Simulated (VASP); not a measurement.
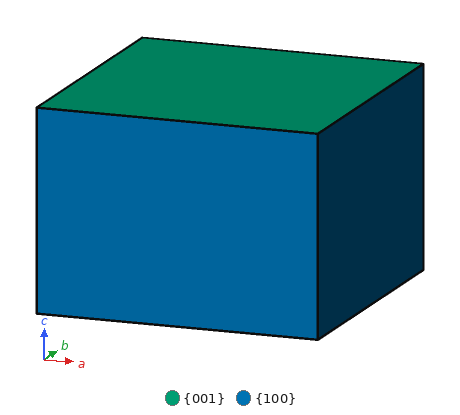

Hf2S, space group P4/mmm (No. 123), a = 3.725 Å, b = 3.725 Å, c = 5.257 Å, α = 90.00°, β = 90.00°, γ = 90.00°. BFDH (Bravais–Friedel–Donnay–Harker) growth shape, computed from the cell and space group alone: each face lies at a distance from the centre proportional to 1/d(hkl), with d taken for the first order that the space group does not extinguish. It ignores bonding, solvent and kinetics. Model structure (a calculation's input). Forms under 0.4 % of the area are left out.

> Which form makes up most of the surface, and how much?

{100}, with 4 faces and about 59 % of the area; its spacing is d = 3.725 Å.

> How many faces does the whole crystal have, by form?

6 faces: 4 of {100} and 2 of {001}.

> List the forms with their spacings and shares.

| form | faces | d (Å) | share of area (%) |
| --- | --- | --- | --- |
| {100} | 4 | 3.725 | 58.6 |
| {001} | 2 | 5.257 | 41.4 |

Cost: the PBE single point behind this (3 atoms in its input) needed 26 s of wall time on one MPI rank of Intel Xeon Platinum 8488C (Sapphire Rapids). Command: `mpirun -np 1 vasp_std > vasp.out`. The host was shared, so the time is rough.
